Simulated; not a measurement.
## A series of single points on Mn

System: Mn (1 atom in the cell).
Method: DFT, BLYP, plane waves (420 eV) with PAW, scalar-relativistic, no spin polarisation.

The 5 runs differ only in the geometry, by an even scaling of the cell at fixed fractional positions.

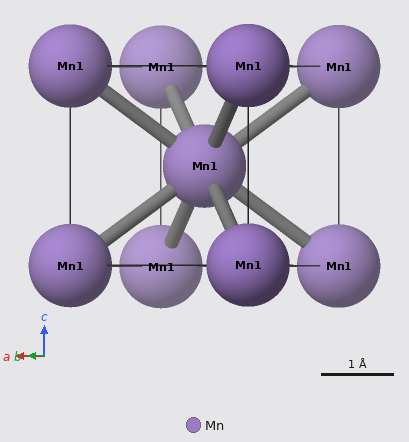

Figure 1. The structure of run 3 (ball-and-stick view of the cell 2 times as large as that of the calculation, set on its symmetry axes, seen at an oblique angle; atoms are numbered from 1 in the order of the input).

**Input of run 3**
```yaml
crystal:
  lattice:
    - [-1.3908809783, 1.3908809783, 1.3908809783]
    - [1.3908809783, -1.3908809783, 1.3908809783]
    - [1.3908809783, 1.3908809783, -1.3908809783]
  atoms:
    - { symbol: Mn, position: [0.0, 0.0, 0.0] }
hamiltonian:
  xc: blyp
  pseudopotentials:
    kind: paw
    paw:
      Mn: "pseudopotentials/Mn.paw"
basis:
  ecutwfc: 420
  fft_grid_basis: typed
kpoints:
  mp_grid: { grid: [18, 18, 18], shift: [0, 0, 0] }
magnetization:
  spin_polarized: false
scf:
  occupations: { method: fermi_dirac, width: 0.1 }
  lower_state_search: "off"
output:
  stress: true
```

Lattice vectors (Å) and fractional positions of run 3:
```
  -1.390881    1.390881    1.390881
   1.390881   -1.390881    1.390881
   1.390881    1.390881   -1.390881
Mn  0.000000  0.000000  0.000000
```

Run 4 differs from it as follows:
```diff
-    - [-1.3908809783, 1.3908809783, 1.3908809783]
-    - [1.3908809783, -1.3908809783, 1.3908809783]
-    - [1.3908809783, 1.3908809783, -1.3908809783]
+    - [-1.4099365103, 1.4099365103, 1.4099365103]
+    - [1.4099365103, -1.4099365103, 1.4099365103]
+    - [1.4099365103, 1.4099365103, -1.4099365103]
```

**Results, with one run withheld**

| run | volume per atom (Å³) | free energy per atom, from the lowest run given (meV) | pressure (GPa) |
| --- | --- | --- | --- |
| 1 | 9.866 | 142.09 | 42.04 |
| 2 | 10.314 | 49.43 | 24.81 |
| 3 | 10.763 | 0.00 | 11.01 |
| 4 | 11.211 | ? | ? |
| 5 | 12.557 | 86.50 | −21.66 |

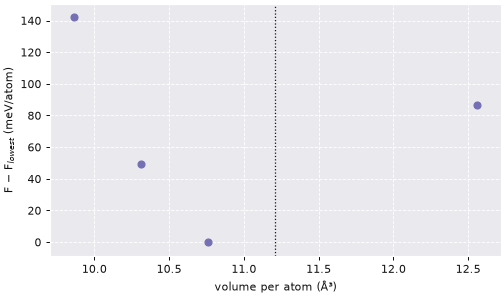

Figure 2. Free energy per atom of the runs given; the dotted line marks run 4.

What should run 4 give?

A quadratic polynomial in V^(−2/3) (the Birch–Murnaghan form), fitted to the 4 runs given, misses them by at most 0.40 meV per atom. With x = V^(−2/3) − 0.20467 Å⁻², it reads F = −2.7583 + 5096.8 x + 4.936e+05 x² (meV per atom). At run 4 it gives −15.91 meV per atom, and the run itself gives −14.77. The slope of the fit gives a pressure −dF/dV of 0.24 GPa there, and the run prints −0.05 GPa. The two needn't agree exactly: the fit is approximate, and the printed stress carries an error of its own. The fit has its minimum at 11.222 Å³ per atom, where V d²F/dV² gives 249 GPa: the bulk modulus at this level, since symmetry fixes the shape and the positions.

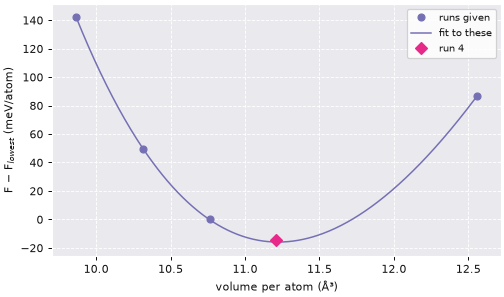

Figure 3. The fit and the withheld run.

**Output, shortened to warnings, some set-up lines, iterations and results (run 4)**
```
Basis set: ecut = 420 eV, 225 PW (Γ), exchange–correlation on 36×36×36 points (8 copies of the dense FFT grid, shifted against one another)
Symmetry: 48 space group operations
k-points: 195 of 5832
Initial density: superposition of atomic densities (neutral atoms: chi_scale 0, normalization atom), corrected by the library's trained network
[...]
SCF iter   1: F=—  HF=-3905.963787 eV  |F-HF|=—  |Δ(HF+E_count)|=         —  Δρ=2.89e-2  dr2=7.11e-2  ethr=1.77e-3  ⟨swp⟩=4.1  Hψ=11210  notcnv=0
SCF iter   2: F=—  HF=-3905.958926 eV  |F-HF|=—  |Δ(HF+E_count)|=   4.86e-3  Δρ=2.41e-2  dr2=3.79e-2  ethr=4.74e-4  ⟨swp⟩=2.9  Hψ=5839  notcnv=0
SCF iter   3: F=—  HF=-3905.948302 eV  |F-HF|=—  |Δ(HF+E_count)|=   1.06e-2  Δρ=2.77e-3  dr2=4.44e-4  ethr=2.53e-4  ⟨swp⟩=2.3  Hψ=3959  notcnv=0
SCF iter   4: F=—  HF=-3905.948367 eV  |F-HF|=—  |Δ(HF+E_count)|=   6.57e-5  Δρ=1.93e-4  dr2=1.12e-6  ethr=2.96e-6  ⟨swp⟩=2.1  Hψ=4015  notcnv=0
SCF iter   5: F=—  HF=-3905.948369 eV  |F-HF|=—  |Δ(HF+E_count)|=   1.70e-6  Δρ=4.16e-5  dr2=5.33e-8  ethr=7.43e-9  ⟨swp⟩=2.2  Hψ=3584  notcnv=0
SCF iter   6: F=-3905.948369 eV  HF=-3905.948369 eV  |F-HF|=1.86e-11  |Δ(HF+E_count)|=   9.77e-8  Δρ=1.97e-6  dr2=1.74e-10  ethr=3.55e-10  ⟨swp⟩=2.9  Hψ=8009  notcnv=0
SCF 1 converged in 6 iterations: F = -3905.948369 eV  dr2 = 1.74e-10
SCF converged after 6 iterations
Free energy (F): -3905.948369 eV
Harris-Foulkes:  -3905.948369 eV  (|F-HF|=1.86e-11)
Internal energy: -3905.871461 eV  (E = F + TS)
E sigma→0 (E₀):  -3905.909915 eV
Entropy (-TS):   -0.076908 eV (-76.908 meV/atom)
Fermi energy:    20.120416 eV
--- Per-component energies (eV) ---
  E_band       = -163.377005
  E_kinetic    = 307.778571
  E_local      = -1609.740098  (includes V_loc(G=0)·N_el)
  E_nonlocal   = 236.613244
  E_hartree    = 669.966794
  E_xc         = -113.445721
  E_vxc        = -145.030563  (∫ρ·V_xc dr)
  E_paw        = -1306.390483  (= ΣΔE_a)
  E_vpaw       = -292.931104  (= ΣTr[D̂ρ^β])
  E_aug_tail   = -0.000009  (compensation charges beyond the density's cutoff)
  E_ewald      = -2090.666140
  E_core_change = 0.012382  (= ΣΔE_core)
  E_smearing   = -0.076908  (= −TS)
  E_closure    = -0.000000  (closes the sum)
  Σ components = -3905.948369   (vs F -3905.948369, Δ=0.00e0)
--- Stress (GPa, compression-positive) ---
       -0.048964       0.000000      -0.000000
        0.000000      -0.048964       0.000000
       -0.000000      -0.000000      -0.048964
  P = ⅓ Tr σ = -0.0490 GPa (-0.490 kbar)
```

Notes: The run has no spin polarisation, so a magnetic state may lie lower.

Timing: 5 timed runs behind this (BLYP equation of state) needed 1.1 to 1.2 s of wall time each (median 1.2 s), on 2 threads of Arm Neoverse V1. The hosts were shared, so the times are rough. The program was a development build.
